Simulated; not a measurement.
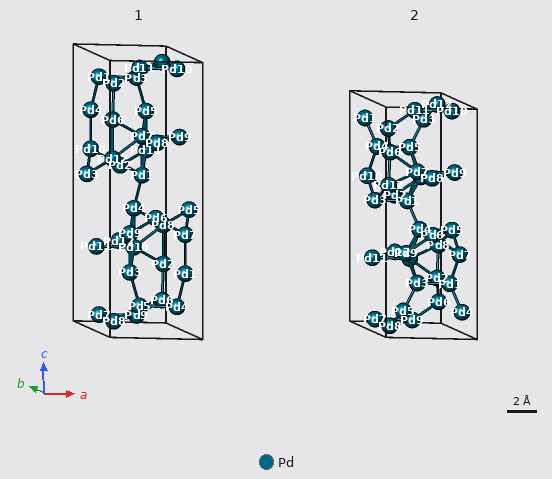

Two geometries of a crystal of Pd (built on the alpha-boron_166 type) (coarse preliminary run), drawn at one scale. One is the start of a relaxation, the other its converged end. A ball-and-stick model of the conventional cell (3 times the calculation's cell), seen slightly off an axis. Lengths and directions refer to the drawn axes.

All numbers below come from DFT PBE, scalar-relativistic, plane waves, PAW. Set-up: plane-wave cutoff 420 eV; k-point mesh 3 × 3 × 3; occupations gaussian; smearing width 0.1 eV; no spin polarisation; cell and atoms relaxed; force threshold 0.04 eV/Å; at most 70 steps.

> Which of the two is the end point?

Structure 1 is the relaxed one. Case: alpha-boron type (R-3m, No. 166). The largest moves relative to the cell, 0.90 Å, are those of Pd1, Pd2, Pd3, Pd4, Pd5 and Pd6. Pd1 goes along [1 −1 0]. The drawn cell changes as follows: a = b 6.382 → 6.492 Å (+1.7 %), c 16.325 → 19.625 Å (+20.2 %); the volume changes by +24.4 %. Among the contacts that change: Pd1–Pd2 2.276 → 3.868 Å, Pd1–Pd2 (another image) 4.106 → 2.625 Å, Pd1–Pd7 2.336 → 2.761 Å, Pd1–Pd4 2.169 → 2.538 Å. New near contacts form: Pd1–Pd2 (another periodic image) (4.11 → 2.62 Å), Pd1–Pd3 (another periodic image) (4.11 → 2.62 Å), Pd2–Pd3 (another periodic image) (4.11 → 2.62 Å), Pd4–Pd5 (another periodic image) (4.11 → 2.62 Å). Near contacts open: Pd1–Pd2 (2.28 → 3.87 Å), Pd1–Pd3 (2.28 → 3.87 Å), Pd2–Pd3 (2.28 → 3.87 Å), Pd4–Pd5 (2.28 → 3.87 Å). Among the angles between lasting bonds that change: Pd3–Pd5–Pd11 129.2° → 163.6°, Pd3–Pd5–Pd7 124.0° → 112.0°, Pd7–Pd5–Pd8 107.0° → 95.8°. The space group stays R-3m (No. 166). After 18 accepted moves (21 points after the start) the energy has fallen by 1554 meV per atom. The largest force component goes from 8.6 to 0.031 eV/Å. The pressure goes from 82.39 to 0.14 GPa. The line search rejected the trial step at point 13 of the run, counted from 0. At 2 points the geometry stayed and the basis and grid were re-selected for the new cell (energy shift of 16.9 meV per atom at most each time).

Run time: the PBE cell relaxation behind this (12 atoms in its input) took 42 s on 4 threads (processor not recorded). The program was a development build.
